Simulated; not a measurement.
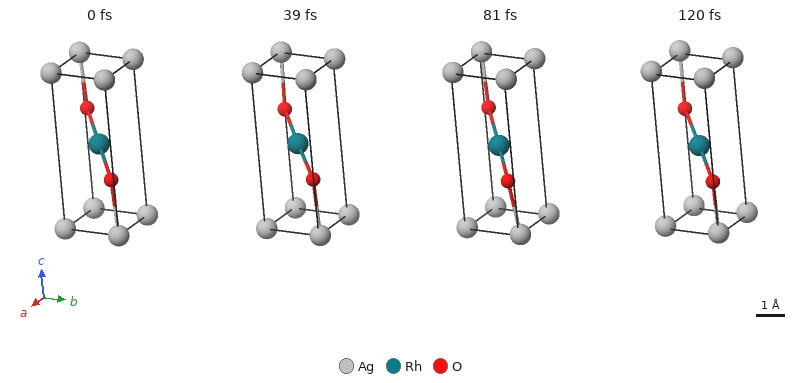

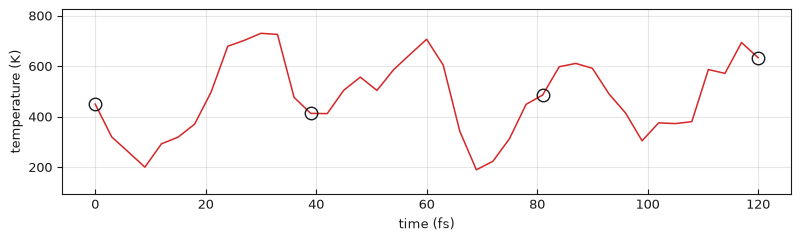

Molecular dynamics of a 4-atom cell of AgRhO2 (built on the delafossite (3R) type), 120 fs long. Frames and the history of the run. A ball-and-stick model of the reduced simulation cell, seen slightly off an axis. Bonds to atoms that aren't drawn are left out. Lengths and directions refer to the drawn axes.

These are results of DFT, PBEsol, plane waves, PAW, not measurements. Set-up: plane-wave cutoff 420 eV; k-point mesh 6 × 6 × 6; Fermi-Dirac smearing 0.052 eV; Langevin thermostat and barostat (NPT); set temperature 600 K; time step 3 fs.

The input:
```yaml
crystal:
  lattice:
    - [1.5372360577, 0.8875236517, 6.2287421687]
    - [-1.5372360577, 0.8875236517, 6.2287421687]
    - [0.0, -1.7750473035, 6.2287421687]
  atoms:
    - { symbol: Ag, position: [0.0, 0.0, 0.0] }
    - { symbol: Rh, position: [0.5, 0.5, 0.5] }
    - { symbol: O, position: [0.112579409, 0.112579409, 0.112579409] }
    - { symbol: O, position: [0.887420591, 0.887420591, 0.887420591] }
kpoints:
  mp_grid: { grid: [6, 6, 6] }
hamiltonian:
  xc: pbesol
scf:
  occupations: { method: fermi_dirac, width: 0.052 }
md:
  ensemble: npt_langevin
  temperature: 600
  timestep: 3.0
  n_steps: 40
  initial_velocities: maxwell_boltzmann
  seed: 4578
```

Launched with:
```bash
dft run input.yaml --threads 4 --pin off --max-ram 3686MiB --backend cpu --events-out ev --progress --plain --runs-dir out
```

> Describe the run.

Root-mean-square distances from the starting positions over the second half, with the common drift of all atoms taken out: Ag 0.15 Å, O 0.10 Å, Rh 0.07 Å. The run lasts only 120 fs, too short to tell vibration from diffusion. The mean temperature in the second half is 473 K (standard deviation 149 K). The potential energy in the second half lies on average 55.6 meV per atom above the first frame. The mean pressure there is 1.2 GPa. The volume ends −2.0 % from the start.

Cost: 4.3 min on 4 threads of Arm Neoverse N1 (shared host), peak memory 0.53 GiB.
